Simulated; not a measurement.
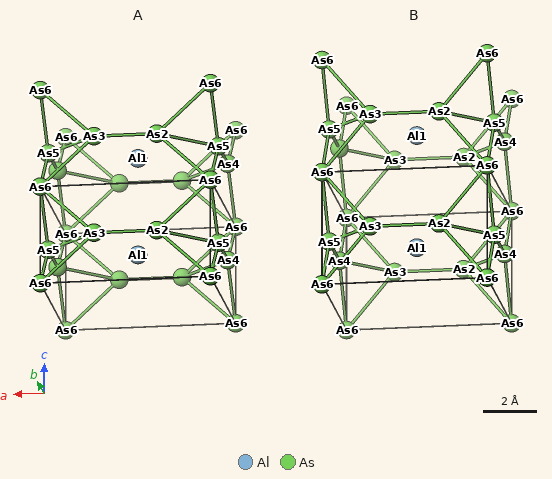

Two geometries of solid AlAs₅ (a generated structure, set up in P4/mmm), drawn at one scale. One is the start of a relaxation, the other its converged end. A ball-and-stick model of the cell of the calculation, repeated 1 × 1 × 2 with one cell outlined, seen from a free direction.

Computed with DFT PBE, scalar-relativistic, plane waves, PAW. (plane-wave cutoff 420 eV; k-point mesh 6 × 6 × 8; occupations gaussian; smearing width 0.1 eV; no spin polarisation; cell and atoms relaxed; force threshold 0.01 eV/Å; at most 80 steps)

Q: Which of the two is the end point?

A: Structure A is the relaxed one. The largest moves relative to the cell, 0.16 Å, are those of As2, As3, As4 and As5. As3 goes along −a. Al stays in place. Cell: a = b 6.301 → 6.490 Å (+3.0 %), c 4.405 → 3.791 Å (−13.9 %). Volume −8.7 %. Among the contacts that change: As2–As4 2.592 → 2.894 Å, As2–As3 2.635 → 2.397 Å, As2–As6 2.866 → 2.789 Å. Among the angles between lasting bonds that change: As6–As2–As6 100.5° → 85.6°, As3–As2–As6 129.8° → 137.2°, As4–As2–As6 63.1° → 58.8°. The space group stays P4/mmm (No. 123). The energy falls by 34.1 meV per atom in 7 accepted moves (9 points after the start). Largest force component: 0.17 eV/Å at the start, 0.009 eV/Å at the end. The pressure goes from 0.32 to 0.01 GPa. The line search rejected the trial step at point 6 of the run, counted from 0. The SCF was repeated once at an unchanged geometry on a basis and grid sized afresh for the cell, which shifted the energy by 0.1 meV per atom at most. The run took 2.3 min on 1 thread of Intel(R) Xeon(R) 6975P-C (Granite Rapids), on a shared host, peak memory 0.66 GiB.
